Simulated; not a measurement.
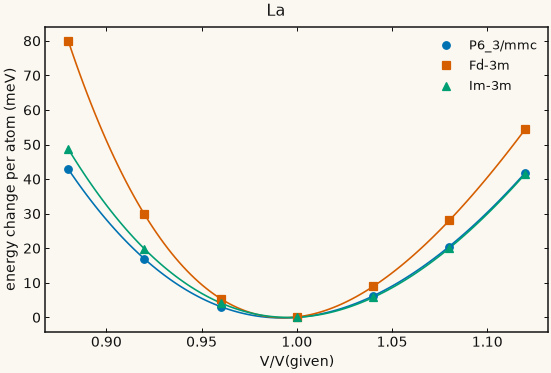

The picture above shows the energy change per atom against V/V(given), with one curve for each structure, for La. Each energy curve has its own zero, so the curves don't rank the structures.

Computed with an electronic-structure code: plane-wave DFT, scalar-relativistic PAW made under PBE with cores redone for the functional, no dispersion; the given relaxed cell is scaled uniformly, energy at zero smearing counts from the unscaled cell, pressure at the given Fermi-Dirac smearing is positive in compression. Level: RPBE, no spin polarisation.

- wave cutoff: 420 eV
- smearing width: 0.1 eV

Settings that differ: P6_3/mmc: k mesh 11×11×6; Fd-3m: k mesh 9×9×9; Im-3m: k mesh 12×12×12; V(given) differs: P6_3/mmc 39.89 Å³/atom, Fd-3m 38.53 Å³/atom, Im-3m 39.92 Å³/atom.

Question: Order the curves by fitted bulk modulus, smallest first.

Answer: P6_3/mmc 23.8, Im-3m 25.0, Fd-3m 38.1 GPa.

Cost: 21 timed runs behind this (RPBE equation of state) took 0.89 to 3.8 s of wall time each (median 1.1 s), on 2 threads of Arm Neoverse V1 (where recorded). Some hosts were shared, so the times are rough. The program was a development build.
